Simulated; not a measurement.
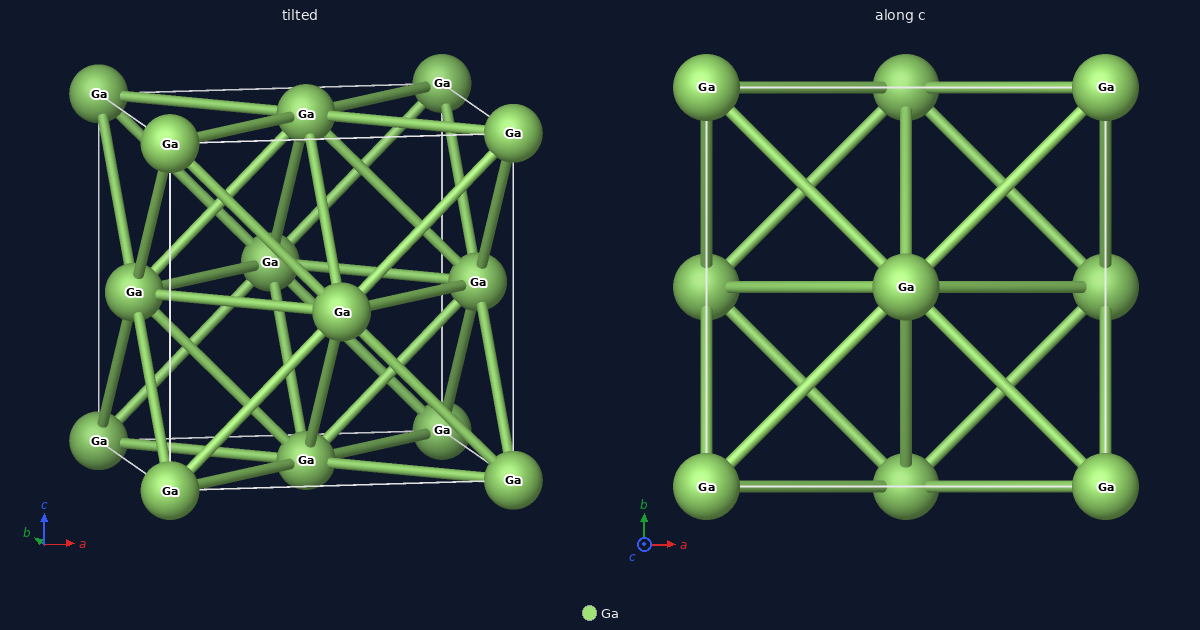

An orthographic ball-and-stick view of the structure, slightly off an axis and along the c axis. One conventional unit cell is outlined, and atoms on its boundary appear in each equivalent place.

Ga, space group Fm-3m (No. 225), a = 4.23 Å, b = 4.23 Å, c = 4.23 Å, α = 90.00°, β = 90.00°, γ = 90.00°.

The calculation used an electronic-structure code, DFT PBE, spin-orbit coupling, plane waves, PAW, with a cutoff energy of 600 eV, k-points about 0.14 Å⁻¹ apart, Gaussian smearing of 0.05 eV, no moments seeded, so the run stays non-magnetic, spinor wavefunctions.

### How large a gap does the method give, if there is one?

No gap: in this calculation bands cross the Fermi level.

### What is the pressure at this volume?

The computed pressure is 0.0 GPa, close to zero.

It derives from a structure type filled with this element by a generator (whether the element takes this form wasn't checked). The cell was then set to another volume. A calculation with the program used it as input.

Timing: the PBE single point with spin-orbit coupling behind this took 7.5 s on 4 threads (processor not recorded). The program was a development build.
